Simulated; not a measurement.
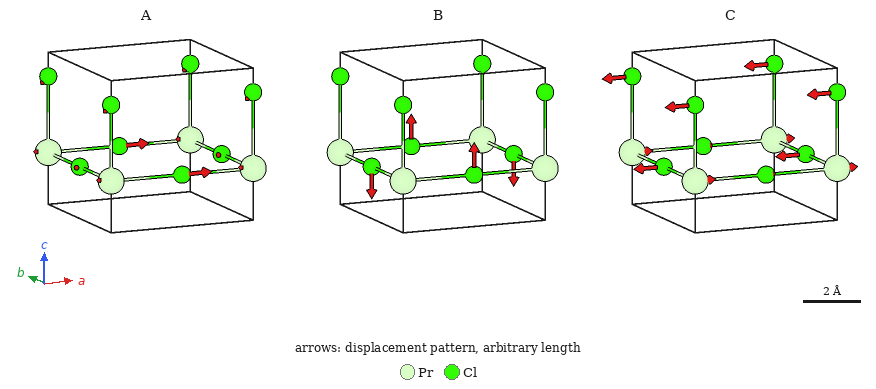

Three optical modes of crystalline PrCl3 (a generated structure) at the zone centre, in no order (one member of each degenerate set). The red arrows give the relative displacements of the atoms. The picture is a ball-and-stick view of the cell of the calculation, seen slightly off an axis.

These are results of DFT PBE, scalar-relativistic, plane waves, PAW; 4f electrons in the core of a trivalent norm-conserving potential, not measurements. (plane-wave cutoff 660 eV; k-point mesh 4 × 4 × 4; occupations fixed; no spin polarisation)

Frequencies are those without the non-analytic (LO–TO) term.

> Order them from the lowest to the highest frequency (imaginary ones first).

B (39 cm⁻¹), C (54 cm⁻¹), A (210 cm⁻¹). B, T₂u: The Pr atoms stay at rest; all motion is along c; atoms of one kind move against one another, with no net shift of their sublattice; the Cl–Pr bond lengths don't change to first order, so for these it is a bending, tilting or sliding motion. C, T₁u: All motion is along a; it mainly bends the Cl–Pr bonds; the kinetic energy is shared as Cl 70 %, Pr 30 %. A, T₁u: Of the bonds it mainly stretches Cl–Pr, some lengthening while others shorten; the kinetic energy is shared as Cl 87 %, Pr 13 %.

The PBE phonon run behind this needed 8.6 min of wall time on one thread of Intel Xeon at 2.5 GHz (Skylake/Cascade Lake), with a peak memory of 1.4 GiB. Launch command: `dft run input.yaml --threads 1 --pin off --max-ram 2560MiB --backend cpu --events-out ev --progress --plain --runs-dir out`. The host was shared, so the time is rough. The program was a development build.
